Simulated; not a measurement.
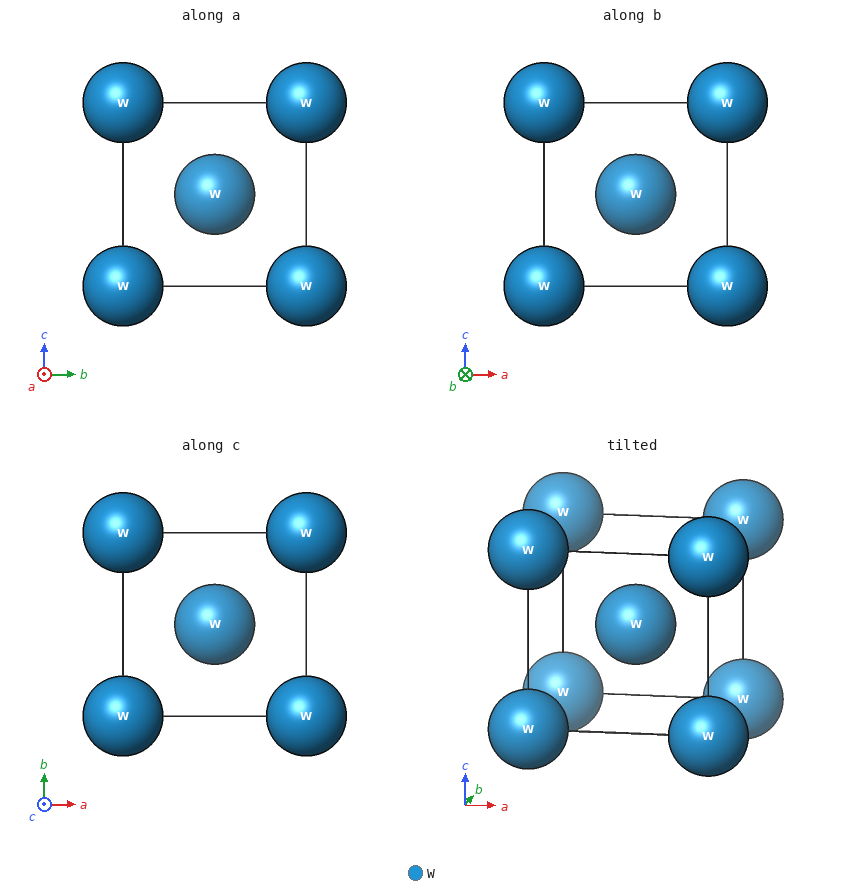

This spheres-only model is shown along the a axis, along the b axis, along the c axis and slightly off an axis. The parallelepiped is the conventional unit cell.

Lattice parameters: a = 3.2090 Å, b = 3.2090 Å, c = 3.2090 Å, α = 90.000°, β = 90.000°, γ = 90.000°.

Convert the drawing into a CIF with its space group and independent sites.

Answer.
```cif
data_structure
_symmetry_space_group_name_H-M 'I m -3 m'
_symmetry_Int_Tables_number 229
_cell_length_a 3.2090
_cell_length_b 3.2090
_cell_length_c 3.2090
_cell_angle_alpha 90.000
_cell_angle_beta 90.000
_cell_angle_gamma 90.000
_cell_volume 33.05
loop_
_atom_site_label
_atom_site_type_symbol
_atom_site_symmetry_multiplicity
_atom_site_Wyckoff_symbol
_atom_site_fract_x
_atom_site_fract_y
_atom_site_fract_z
_atom_site_occupancy
W1 W 2 a 0.0000 0.0000 0.0000 1
```

Origin of the cell: the standard structure of this element. The cell was then set to another volume. A calculation with the program used it as input.

At this level of theory the cell isn't at rest (stretched, at -7 GPa), so its distances can differ from those at equilibrium, the more so the softer the solid.

Time and hardware: a run of the PBE single point behind this took 1.7 s of wall time on 2 threads (processor not recorded). The program was a development build.
